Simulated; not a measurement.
Given this structure, the end point of a relaxation with DFT, BLYP, plane waves (420 eV) with PAW, scalar-relativistic; the starting structure was generated, so it need not be a known form of this composition, written in its standard cell:

```
Si
1.0
     2.72822    0.00000    0.00000
    -1.36411    2.36271    0.00000
     0.00000    0.00000    5.14030
Si
2
Direct
  0.33333 0.66667 0.25000
  0.66667 0.33333 0.75000
```

### What does the kinematic electron diffraction pattern along [102] look like at 200 kV (B = 1 Å²)?

The spots form a rectangular net whose two shortest vectors correspond to d = 2.36 Å and 1.32 Å, 90.0° apart. They are 0 -1 0 and -2 1 1 (itself extinct). The pattern has symmetry 2mm. A glide plane extinguishes reflections such as 2 -1 -1.

Strongest reflections with d > 0.80 Å, one of each family (|F|² from tabulated Gaussian fits of the electron scattering factors, times a small damping for the curvature of the Ewald sphere):

```csv
hkl,d (Å),I (strongest = 100)
0 1 0,2.363,100
2 0 -1,1.151,31
0 2 0,1.181,11
2 1 -1,0.880,11
```

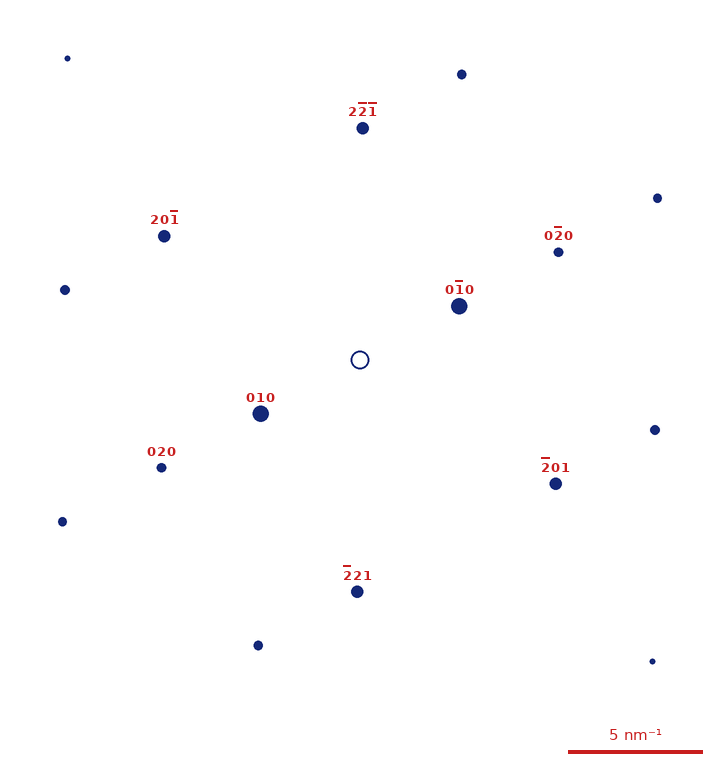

Calculated pattern, seen from the source side with [102] pointing towards the source.

The BLYP relaxation behind this (2 atoms in its input) took 8.8 s of wall time on 2 threads of Intel Xeon Platinum 8488C (Sapphire Rapids). The host was shared, so the time is rough. The program was a development build.
